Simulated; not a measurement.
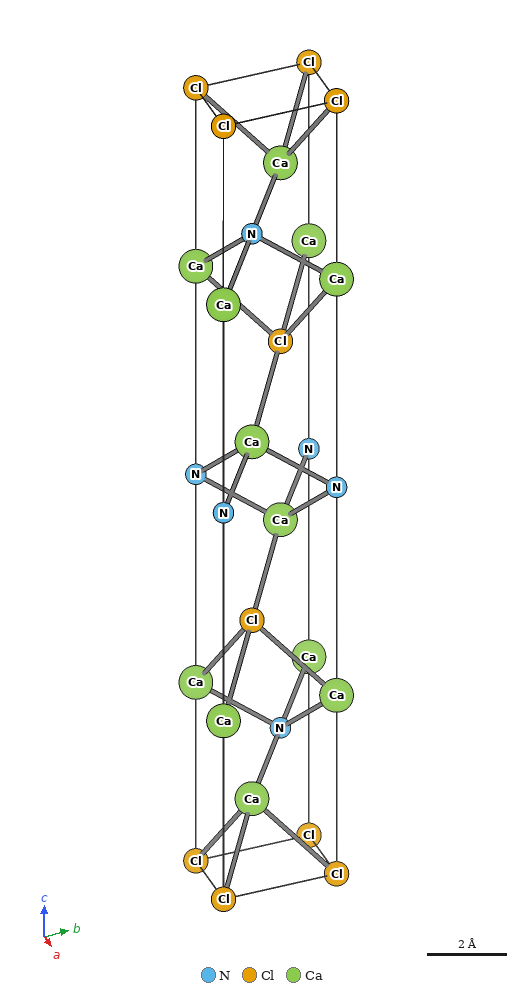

Ball-and-stick drawing of the structure, looking slightly off an axis. Lines trace the edges of the conventional unit cell. Cell: a = 3.79 Å, b = 3.79 Å, c = 20.38 Å, α = 90.00°, β = 90.00°, γ = 120.00°.

The model is a generated cell, made by putting these elements into a known structure type (the compound may or may not exist in this form); its atoms and cell weren't optimised. A calculation with the program used it as input.

Describe the crystal.

Answer. The stoichiometry is Ca2NCl. It is rhombohedral (trigonal R), space group R-3m (No. 166). In the cell are 6 Ca, 3 N, 3 Cl, which makes 3 formula units. The coordination shell of N holds six Ca in a distorted octahedral arrangement at about 2.5 Å. Around each Cl lie six Ca in a distorted octahedral arrangement at about 3.0 Å. Ca bonds to three N and three Cl in a distorted octahedral arrangement (about 2.5 Å to N, 3.0 Å to Cl). The bonds build a three-dimensional framework.

Method used: DFT, PAW plane waves, r2SCAN. It ran with an energy cutoff of 500 eV, k-points about 0.24 Å⁻¹ apart, Gaussian smearing of 0.011 eV, no spin polarisation.

Is it conducting or gapped at this level?

Answer. A semiconductor at this level, with a gap of 2.47 eV on the k-mesh.

How are the electrons shared out in a Bader analysis?

Answer. Ca +1.48 e; N -2.07 e; Cl -0.89 e.

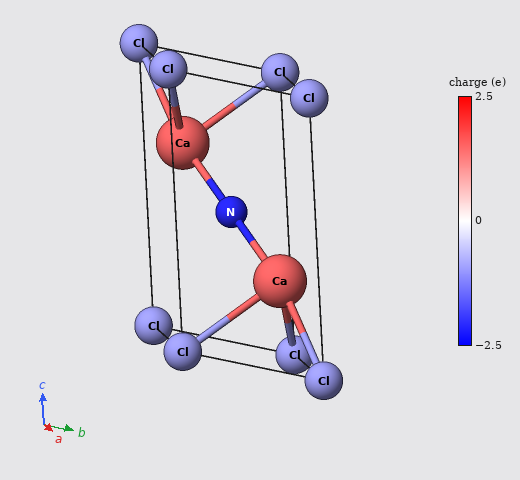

The atoms coloured by those charges. The run's cell of 4 atoms is drawn, so axes and origin can differ from the first picture.

Is the structure relaxed at this level of theory?

Answer. No. The largest force is 0.97 eV/Å, on Ca. The pressure is -6.8 GPa, so the cell would contract.

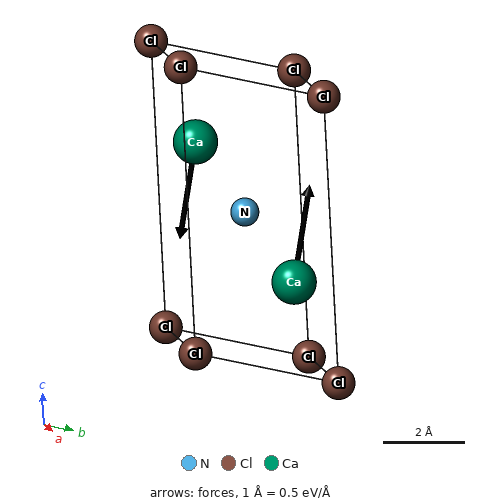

The forces as arrows. The run's cell of 4 atoms is drawn, so axes and origin can differ from the first picture.

Timing: the run behind this (4 atoms in its input) took 41 s on one thread (processor not recorded). The program was a development build.
